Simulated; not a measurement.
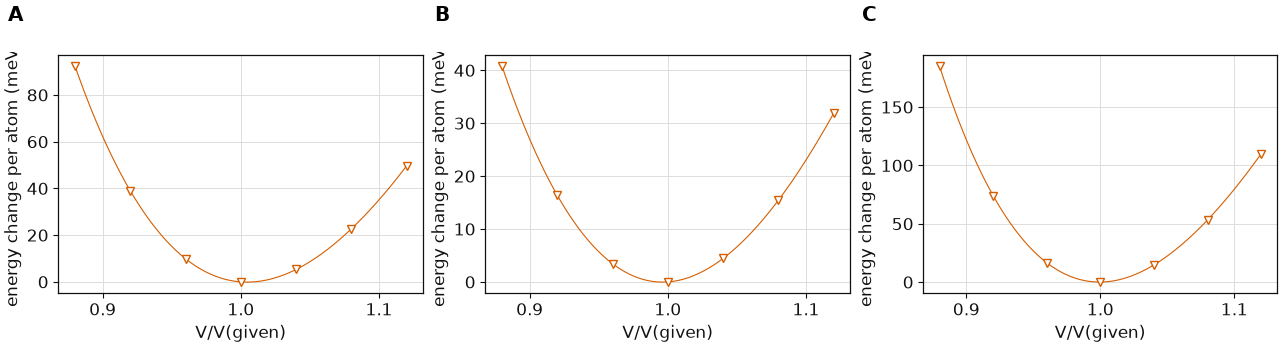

Each panel shows the energy change per atom against V/V(given) for one of these solids: Au, P6/mmm (No. 191), 16.9 Å³/atom; Pb, P6_3/mmc (No. 194), 28.9 Å³/atom; Yb, Im-3m (No. 229), 29.3 Å³/atom.

Computed with an electronic-structure code: plane-wave DFT, scalar-relativistic PAW made under PBE with cores redone for the functional, no dispersion; the given relaxed cell is scaled uniformly, energy at zero smearing counts from the unscaled cell, pressure at the given Fermi-Dirac smearing is positive in compression. Level: LDA, no spin polarisation.

### Which panel belongs to which solid?

A is Pb (energy change per atom from 0.00 meV to 92.33 meV, V0 29 Å³/atom, B0 51.4 GPa); B is Yb (energy change per atom from 0.00 meV to 40.78 meV, V0 29.16 Å³/atom, B0 27.2 GPa); C is Au (energy change per atom from 0 meV to 185 meV, V0 16.9 Å³/atom, B0 185 GPa).

Run times: 21 timed runs behind this needed 1.1 to 8.7 s of wall time each (median 1.9 s), on 2 threads (processor not recorded). The program was a development build.
